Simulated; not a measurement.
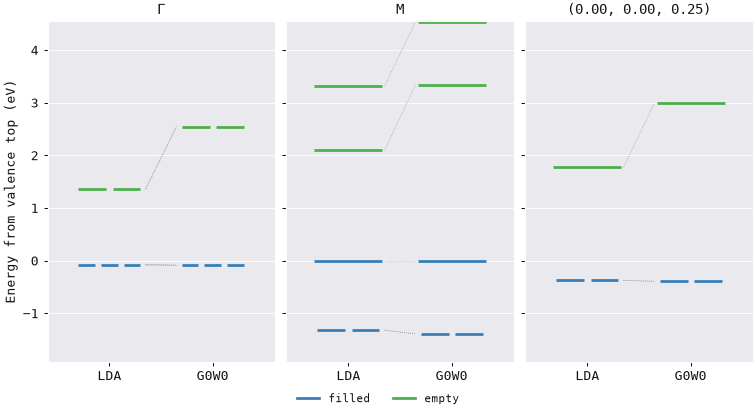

Levels at Γ, M and (0.00, 0.00, 0.25) in LDA and in G0W0, each set counted from its own valence top. Degenerate partners of corrected states are drawn at the same energy at named points, and can be missing at the others.

System: CsCl-type BaS, space group Pm-3m (No. 221), 2 atoms in the cell, relaxed with r2SCAN; cubic a = 3.834 Å. Starting point: LDA, built-in PAW set, no spin polarisation, no spin-orbit coupling, 4×4×4 k mesh, 420 eV cutoff, fixed occupations. Many-body step: G0W0 with empty bands 211, screening cutoff 140 eV and frequency treatment contour deformation.

Question: What does G0W0 do to the gap?

Answer: Over the k points that were corrected, the smallest gap goes from 1.36 eV in LDA (M to Γ) to 2.55 eV in G0W0 (M to Γ), a change of +1.19 eV (+87 %).

Question: What are the quasiparticle weights at the band edges?

Answer: The quasiparticle weight (renormalisation factor) lies between 0.73 and 0.79 for the top filled and first empty levels.

Question: Is the correction a rigid shift of the empty levels?

Answer: Counted from the valence top, the lowest empty level moves by +1.19 eV at Γ, +1.26 eV at M and +1.23 eV at (0.00, 0.00, 0.25); over the 6 points that were corrected the shifts run from +1.19 to +1.36 eV: a spread of 0.17 eV on a mean of 1.26 eV, so one scissor shift describes this level well. Only two empty levels a point were corrected, so a higher one could drop under them.

```csv
k point,LDA direct gap (eV),G0W0 direct gap (eV)
Γ,1.44,2.63
M,2.09,3.35
"(0.00, 0.00, 0.25)",2.14,3.39
```

Spin-orbit coupling is left out, which matters for Ba. The k mesh is thin for GW. The PAW data sets were made with another functional. The usual form of BaS is rocksalt. Bands, cutoffs and mesh are finite, so these values aren't at the basis limit.

Time and hardware: the run behind this (2 atoms in its input) needed 20 s (wall time) on 2 threads of Arm Neoverse V2, with a peak memory of 0.42 GiB. Command: `dft run input.yaml --threads 2 --pin off --max-ram 3686MiB --backend cpu --events-out ev --progress --plain --runs-dir out`. The host was shared with other jobs. The program was a development build.
